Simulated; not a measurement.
**Geometry relaxation, with input and output: B (part 2 of 2)**

Continued. System: B (10 atoms in the cell). Method: DFT PBE, scalar-relativistic, plane waves, PAW; cutoff 420 eV, 14×10×8 k-mesh, Gaussian smearing of 0.1 eV. The structure was made by a generator, so it may or may not be a known phase. The run did not end well.

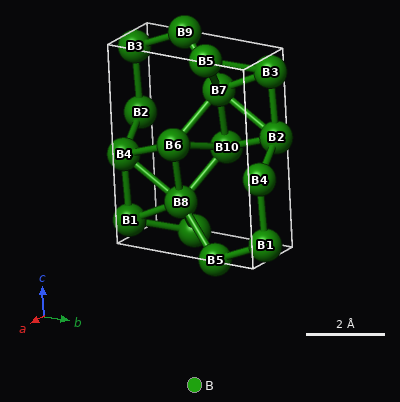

*The geometry at step 4 of the log (ball-and-stick view of the cell of the calculation, seen slightly off an axis; atoms are numbered from 1 in the order of the input).*

```
preconditioner: auto → Kerker (q_TF=auto, 2.377 Å⁻¹)  [metal: Δε(μ)=0.004 eV  Ē_g=12.022 eV  σ=0.100 eV  W_gap=0.02  n_scr=16 (ndim 8)  ℏωp=24.6 eV  f_vac=0.000  D(μ)=1.36/eV (n_scr^D=6)]
Step cancelled. What follows is not a result of the run: it is the report of the last solve that finished, which converged after 6 SCF iterations.
Free energy (F): -1556.510854 eV
Harris-Foulkes:  -1556.510854 eV  (|F-HF|=4.55e-13)
Internal energy: -1556.504036 eV  (E = F + TS)
E sigma→0 (E₀):  -1556.507445 eV
Entropy (-TS):   -0.006818 eV (-0.682 meV/atom)
Fermi energy:    10.114540 eV
--- Per-component energies (eV) ---
  E_band       = 104.013738
  E_kinetic    = 493.379328
  E_local      = -180.008435  (includes V_loc(G=0)·N_el)
  E_nonlocal   = 114.480715
  E_hartree    = 43.199211
  E_xc         = -322.923387
  E_vxc        = -383.636964  (∫ρ·V_xc dr)
  E_paw        = -785.907915  (= ΣΔE_a)
  E_vpaw       = -26.599310  (= ΣTr[D̂ρ^β])
  E_aug_tail   = -0.000029  (compensation charges beyond the density's cutoff)
  E_ewald      = -918.723524
  E_smearing   = -0.006818  (= −TS)
  E_closure    = 0.000000  (closes the sum)
  Σ components = -1556.510854   (vs F -1556.510854, Δ=0.00e0)
--- Forces (eV/Å), atoms counted from 1 ---
  atom   1  B     -0.00211691    -0.00148640     0.00063438
  atom   2  B     -0.00140038    -0.00086787    -0.00029563
  atom   3  B      0.00211691     0.00148640    -0.00063438
  atom   4  B      0.00140038     0.00086787     0.00029563
  atom   5  B     -0.00232265     0.00163971    -0.00115115
  atom   6  B     -0.00018197     0.00069112    -0.00246018
  atom   7  B     -0.00058765     0.00012213     0.00156563
  atom   8  B      0.00058765    -0.00012213    -0.00156563
  atom   9  B      0.00232265    -0.00163971     0.00115115
  atom  10  B      0.00018197    -0.00069112     0.00246018
  max |Σ_I F_I| component: 6.51e-19 eV/Å
--- Stress (GPa, compression-positive) ---
       -0.360473      -0.006201      -0.032157
       -0.006201      -0.378816       0.011118
       -0.032157       0.011117      -0.417687
  P = ⅓ Tr σ = -0.3857 GPa (-3.857 kbar)
--- Band table (eV; the first three rows and the last of 564) ---
  k-point 0: bands = ["-5.9781", "-2.5335", "-1.8270", "0.5488", "1.5347", "3.1871", "3.2030", "5.2299", "5.2941", "5.9602", "7.5935", "8.0820", "8.1532", "8.7131", "8.7942", "11.1166", "12.8907", "13.8453", "14.4913", "14.9707", "16.5904", "16.6652", "17.9129", "18.0910", "18.9838"]
  k-point 1: bands = ["-5.9203", "-3.0481", "-1.2899", "0.5906", "1.6702", "2.8694", "3.0746", "5.3153", "5.5528", "6.0981", "7.3645", "8.0114", "8.1398", "8.4594", "9.0502", "11.1274", "12.9115", "13.6874", "14.4471", "14.8965", "16.5367", "16.6321", "17.6196", "18.4404", "19.3371"]
  k-point 2: bands = ["-5.7506", "-3.7338", "-0.5534", "0.7078", "1.9555", "2.4204", "2.7372", "5.4837", "5.9177", "6.3153", "6.7886", "7.6896", "8.1909", "8.5994", "9.3705", "10.9518", "12.8194", "13.4430", "14.2437", "14.7208", "16.2422", "16.5905", "17.9645", "18.7720", "19.3511"]
  k-point 563: bands = ["-2.1959", "-2.1239", "-1.5815", "0.3318", "0.6625", "1.5904", "2.0324", "2.8092", "4.3094", "5.8906", "6.2512", "6.3115", "7.6302", "8.1118", "8.1745", "10.5667", "11.8421", "12.9617", "13.5115", "14.7287", "16.1162", "17.1019", "17.8297", "18.4732", "19.9010"]
End of that report.
Error: SIGTERM received: cancelled by the caller after 1 completed SCF iterations
```

**Trajectory as extended XYZ (Å, eV, eV/Å), 6 frames, from step=1 to step=6**
```
10
Lattice="3.0359 0.0000 0.0000 1.5085 4.2343 0.0000 0.7358 -0.1320 5.3407" Properties=species:S:1:pos:R:3:forces:R:3 step=1 energy=-1556.51002 pressure_GPa=-0.04
B     2.2772    0.0551    0.4769   -0.0008   0.0178   0.0314
B     2.6284    4.1133    3.0741    0.0039   0.0350   0.0127
B     3.0030    4.0472    4.8639    0.0008  -0.0178  -0.0314
B     2.6518   -0.0110    2.2666   -0.0039  -0.0350  -0.0127
B     3.9844    2.6169    5.2006   -0.0022  -0.0012   0.0127
B     3.4127    1.5935    2.8007   -0.0182   0.0097   0.0140
B     2.5589    2.5070    4.1659    0.0033  -0.0177   0.0216
B     2.7213    1.5953    1.1749   -0.0033   0.0177  -0.0216
B     1.2958    1.4854    0.1402    0.0022   0.0012  -0.0127
B     1.8675    2.5088    2.5401    0.0182  -0.0097  -0.0140
10
Lattice="3.0373 0.0000 0.0024 1.5093 4.2296 0.0012 0.7404 -0.1318 5.3439" Properties=species:S:1:pos:R:3:forces:R:3 step=2 energy=-1556.51059 pressure_GPa=-0.02
B     2.2783    0.0550    0.4795   -0.0020   0.0048   0.0220
B     2.6318    4.1100    3.0780   -0.0015   0.0301   0.0041
B     3.0088    4.0429    4.8680    0.0020  -0.0048  -0.0220
B     2.6552   -0.0122    2.2695    0.0015  -0.0301  -0.0041
B     3.9902    2.6138    5.2057   -0.0035   0.0029   0.0118
B     3.4159    1.5924    2.8037   -0.0087  -0.0044   0.0166
B     2.5640    2.5035    4.1702   -0.0009  -0.0106   0.0154
B     2.7230    1.5943    1.1773    0.0009   0.0106  -0.0154
B     1.2969    1.4841    0.1419    0.0035  -0.0029  -0.0118
B     1.8712    2.5055    2.5438    0.0087   0.0044  -0.0166
10
Lattice="3.0371 0.0006 0.0031 1.5099 4.2288 0.0018 0.7415 -0.1314 5.3448" Properties=species:S:1:pos:R:3:forces:R:3 step=3 energy=-1556.51075 pressure_GPa=0.00
B     2.2781    0.0552    0.4809   -0.0019   0.0004   0.0135
B     2.6329    4.1107    3.0795   -0.0012   0.0199   0.0036
B     3.0105    4.0428    4.8688    0.0019  -0.0004  -0.0135
B     2.6556   -0.0127    2.2702    0.0012  -0.0199  -0.0036
B     3.9913    2.6142    5.2078   -0.0010   0.0033   0.0078
B     3.4162    1.5926    2.8051   -0.0027  -0.0038   0.0094
B     2.5652    2.5033    4.1718   -0.0017  -0.0066   0.0091
B     2.7233    1.5946    1.1778    0.0017   0.0066  -0.0091
B     1.2973    1.4838    0.1419    0.0010  -0.0033  -0.0078
B     1.8724    2.5054    2.5446    0.0027   0.0038  -0.0094
10
Lattice="3.0372 0.0011 0.0031 1.5107 4.2288 0.0014 0.7415 -0.1317 5.3443" Properties=species:S:1:pos:R:3:forces:R:3 step=4 energy=-1556.51085 pressure_GPa=0.01
B     2.2781    0.0555    0.4817   -0.0020  -0.0030   0.0043
B     2.6336    4.1121    3.0791    0.0020   0.0043   0.0020
B     3.0114    4.0427    4.8671    0.0020   0.0030  -0.0043
B     2.6558   -0.0140    2.2697   -0.0020  -0.0043  -0.0020
B     3.9917    2.6145    5.2077    0.0033   0.0035   0.0007
B     3.4162    1.5927    2.8051    0.0020  -0.0002  -0.0008
B     2.5656    2.5030    4.1717   -0.0015  -0.0016   0.0021
B     2.7239    1.5951    1.1770    0.0015   0.0016  -0.0021
B     1.2977    1.4837    0.1411   -0.0033  -0.0035  -0.0007
B     1.8732    2.5055    2.5437   -0.0020   0.0002   0.0008
10
Lattice="3.0372 0.0010 0.0026 1.5106 4.2293 0.0014 0.7406 -0.1315 5.3433" Properties=species:S:1:pos:R:3:forces:R:3 step=5 energy=-1556.51083 pressure_GPa=0.03 accepted=F
B     2.2780    0.0561    0.4821   -0.0011  -0.0051   0.0026
B     2.6331    4.1132    3.0782   -0.0003  -0.0015   0.0017
B     3.0104    4.0427    4.8651    0.0011   0.0051  -0.0026
B     2.6553   -0.0144    2.2690    0.0003   0.0015  -0.0017
B     3.9934    2.6168    5.2057   -0.0039  -0.0118   0.0039
B     3.4157    1.5932    2.8045   -0.0007  -0.0022  -0.0030
B     2.5658    2.5023    4.1715   -0.0074   0.0043  -0.0037
B     2.7226    1.5965    1.1758    0.0074  -0.0043   0.0037
B     1.2950    1.4820    0.1415    0.0039   0.0118  -0.0039
B     1.8727    2.5056    2.5427    0.0007   0.0022   0.0030
10
Lattice="3.0370 0.0011 0.0030 1.5107 4.2297 0.0005 0.7413 -0.1328 5.3440" Properties=species:S:1:pos:R:3:forces:R:3 step=6 energy=-1556.51085 pressure_GPa=-0.01
B     2.2778    0.0555    0.4822   -0.0021  -0.0015   0.0006
B     2.6335    4.1129    3.0781   -0.0014  -0.0009  -0.0003
B     3.0112    4.0424    4.8653    0.0021   0.0015  -0.0006
B     2.6555   -0.0150    2.2693    0.0014   0.0009   0.0003
B     3.9922    2.6146    5.2068   -0.0023   0.0016  -0.0012
B     3.4159    1.5926    2.8045   -0.0002   0.0007  -0.0025
B     2.5654    2.5023    4.1713   -0.0006   0.0001   0.0016
B     2.7236    1.5957    1.1762    0.0006  -0.0001  -0.0016
B     1.2968    1.4834    0.1406    0.0023  -0.0016   0.0012
B     1.8731    2.5054    2.5429    0.0002  -0.0007   0.0025
```

This output came from the following input.

**Input file**
```yaml
crystal:
  lattice:
    - [3.0358733469, 0.0, 0.0]
    - [1.5085273298, 4.2343330383, 0.0]
    - [0.7358417343, -0.1320195148, 5.3407347436]
  atoms:
    - { symbol: B, position: [0.7206189255, 0.0158018784, 0.0892908344] }
    - { symbol: B, position: [0.2346635845, 0.9893612586, 0.5755985893] }
    - { symbol: B, position: [0.2793810745, 0.9841981216, 0.9107091656] }
    - { symbol: B, position: [0.7653364155, 0.0106387414, 0.4244014107] }
    - { symbol: B, position: [0.7542494825, 0.6483769822, 0.9737535688] }
    - { symbol: B, position: [0.8018908356, 0.3926888456, 0.5243976208] }
    - { symbol: B, position: [0.3475564652, 0.6163781145, 0.7800161594] }
    - { symbol: B, position: [0.6524435348, 0.3836218855, 0.2199838406] }
    - { symbol: B, position: [0.2457505175, 0.3516230178, 0.0262464312] }
    - { symbol: B, position: [0.1981091644, 0.6073111544, 0.4756023792] }
basis:
  ecutwfc: 420
kpoints:
  mp_grid: { grid: [14, 10, 8] }
hamiltonian:
  xc: pbe
scf:
  occupations: { method: gaussian, width: 0.1 }
output:
  forces: true
  stress: true
  eigenvalues: true
relax:
  adjacent_minimum: "off"
  f_tol: 0.01
  max_steps: 80
  cell: { stress_tol: 0.05 }
```

Launched with:
```bash
dft run input.yaml --threads 1 --pin off --max-ram 2560MiB --backend cpu --events-out ev --progress --plain --runs-dir out
```

**Outcome**

```csv
quantity,value
outcome,stopped at the time limit
space group (tolerance 0.01 Å),P-1 (2)
final cell,"a = 3.037 Å, b = 4.491 Å, c = 5.397 Å, α = 88.68°, β = 82.05°, γ = 70.32°"
hardware,"1 thread of Intel Xeon (Granite Rapids), 176 GiB of memory available, shared host"
wall time,2.6 min
peak memory,1 GiB
```

The run was cut off by its time limit, so the output is incomplete.
